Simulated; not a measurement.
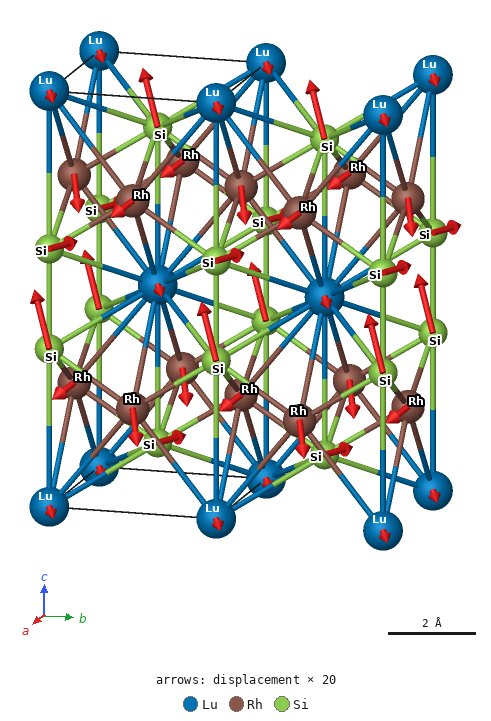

Crystalline LuSi2Rh2 (built on the ThCr2Si2 type). The red arrows show how the atoms are displaced (without the part that the change of the cell carries along), magnified 20 times. Besides, the cell is strained by +0.7 % roughly along [3 0 −1], −1.1 % along [2 −3 2], −1.6 % roughly along [1 3 1] (volume −2.0 %). Style: ball-and-stick. Shown: the conventional cell (2 times the calculation's cell), repeated 1 × 2 × 1 with one cell outlined, slightly off an axis. Lengths and directions refer to the drawn axes.

Theory: DFT PBE, scalar-relativistic, plane waves, PAW. (plane-wave cutoff 420 eV; k-point mesh 10 × 10 × 10; occupations gaussian; smearing width 0.05 eV; no spin polarisation)

> Describe the displacements and the computed response.

Atoms are displaced by up to 0.07 Å (root mean square over those that move 0.05 Å) relative to the cell: Lu 0.02 Å along [2 2 −1]. No relaxation follows. Energy change: +26.0 meV per atom. Pressure: 0.0 GPa before, 3.4 GPa after. The principal stresses (compression positive) are 6.1 GPa roughly along [1 2 1], 2.6 GPa along [2 −3 1], 1.4 GPa roughly along [3 1 −1]. The largest force is 1.3 eV/Å, on a Si atom. The forces mostly point back along the displacements (cosine −0.96). Both are metals. Some distances before and after: Rh–Si 2.391 → 2.313 to 2.496 Å, Si–Si 2.384 → 2.302 Å, Lu–Si 3.089 → 3.009 to 3.128 Å, Lu–Rh 3.194 → 3.137 to 3.239 Å. The space group (tolerance 0.01 Å) goes from I4/mmm (No. 139) to P1 (No. 1).

Wall time of the runs with 5 atoms in the input: PBE cell relaxation, 42 s; PBE single point, 47 s. They ran on 4 threads of Arm Neoverse V2. Launch command: `dft run input.yaml --threads 4 --pin off --max-ram 7168MiB --backend cpu --events-out ev --progress --plain --runs-dir out`. Each time covers all that its run computed. The hosts were shared with other jobs. The program was a development build.
